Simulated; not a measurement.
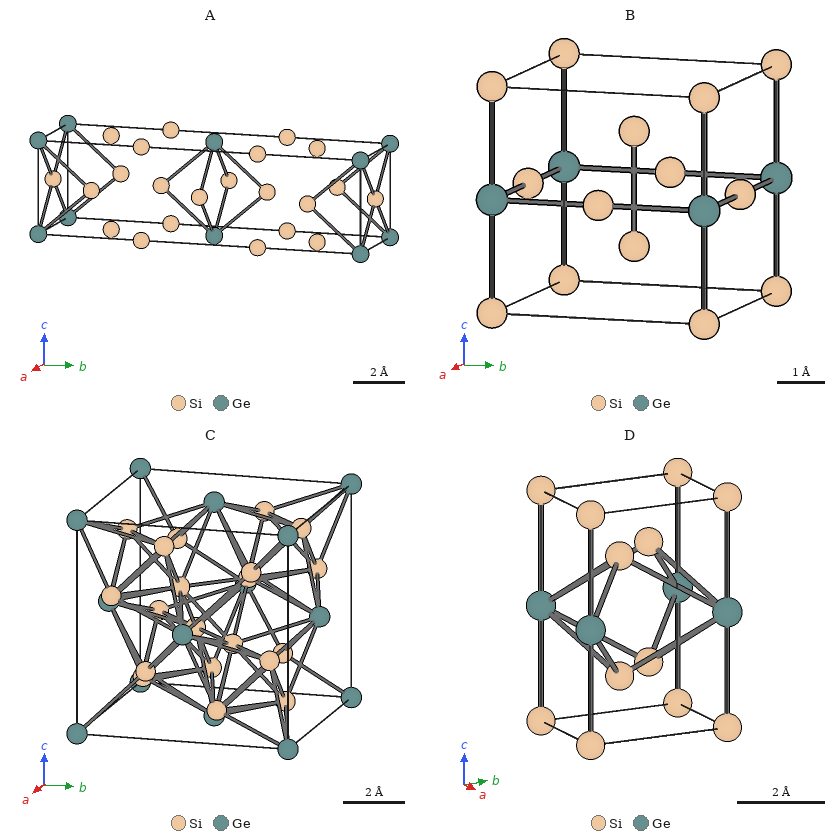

Four structures of Si$_{5}$Ge, each relaxed to rest (conventional cells in solid outline, small ones repeated, each panel with its own scale). Method: DFT PBE, scalar-relativistic, plane waves, PAW, without spin polarisation.

### What are the structures shown?

A: 12 atoms a cell on a base-centred orthorhombic lattice, Cmmm; B: 6 atoms a cell on a primitive tetragonal lattice, P4/mmm; C: 24 atoms a cell on a face-centred cubic lattice, F-43m; D: 6 atoms a cell on a primitive hexagonal lattice, P6/mmm.

### Rank them by energy, lowest first.

D, then A (+39 meV/atom), C (+88 meV/atom) and B (+288 meV/atom), energies at zero smearing.

### Collect the results in a table.

| panel | structure | E − E(lowest) (meV/atom) | volume (Å³/atom) | gap (eV) |
| --- | --- | --- | --- | --- |
| D | P6/mmm | 0 | 15.6 | metal |
| A | Cmmm | 39 | 15.6 | metal |
| C | F-43m | 88 | 15.9 | metal |
| B | P4/mmm | 288 | 19.1 | metal |

Some of these may be structure types tried for this composition rather than known phases, and the most stable form need not be among them. Gaps are taken on the k-mesh, the band path or extra points of each run.

Cost: 4 timed runs behind this (PBE cell relaxation; inputs of 6 atoms) took 30 s to 4.6 min of wall time each, on one thread of Intel Xeon Platinum 8488C (Sapphire Rapids). Launch command: `dft run input.yaml --threads 1 --pin off --max-ram 2560MiB --backend cpu --events-out ev --progress --plain --runs-dir out`. The hosts were shared, and the program was a development build.
